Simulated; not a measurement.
The input:

```
crystal:
  lattice:
    - [1.6289973831, 0.9405020775, 5.8268011599]
    - [-1.6289973831, 0.9405020775, 5.8268011599]
    - [0.0, -1.8810041554, 5.8268011598]
  atoms:
    - { symbol: Cu, position: [0.0, 0.0, 0.0] }
    - { symbol: In, position: [0.5, 0.5, 0.5] }
    - { symbol: O, position: [0.1047775716, 0.1047775716, 0.1047775716] }
    - { symbol: O, position: [0.8952224284, 0.8952224284, 0.8952224284] }
kpoints:
  mp_grid: { grid: [6, 6, 6] }
  band_path:
    path:
      - [0.0, 0.0, 0.0]
      - [0.5, 0.5, 0.5]
      - [0.8150895439, 0.1849104561, 0.5]
      - [0.5, -0.1849104561, 0.1849104561]
      - [0.5, 0.0, 0.0]
      - [0.342455228, -0.342455228, 0.0]
      - [0.657544772, 0.0, 0.342455228]
      - [0.5, 0.0, 0.5]
      - [0.0, 0.375, -0.375]
    npoints: 1
hamiltonian:
  xc: hse06
scf:
  occupations: { method: fixed }
  n_extra_bands: 5
output:
  forces: true
  stress: true
  eigenvalues: true
  write_density: true
  write_potential: true
  elf: true
  volumetric_format: npy
```

Command:
```bash
dft run input.yaml --threads 2 --pin off --max-ram 2211MiB --backend cpu --events-out ev --progress --plain --runs-dir out
```

What will the density of states look like?

There is a gap; over the k points computed it is 1.72 eV (indirect; the smallest direct gap is 2.67 eV). The upper group of valence states starts about 7.4 eV under the valence-band top, with a gap beneath it; it holds about 22 electrons a cell. Within the window shown, the tallest peak of the filled states lies 1.8 eV under the valence-band top, at about 6.9 states per eV and cell.

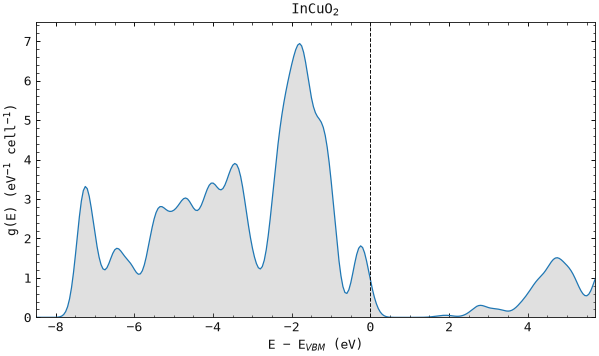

Density of states. Energies are counted from the top of the valence band. The curve is built from the levels of the k mesh with Gaussians 0.4 eV wide, which also blur the band edges.

The HSE06 single point behind this (4 atoms in its input) took 9.4 min (wall time) on 2 threads (processor not recorded). The program was a development build.
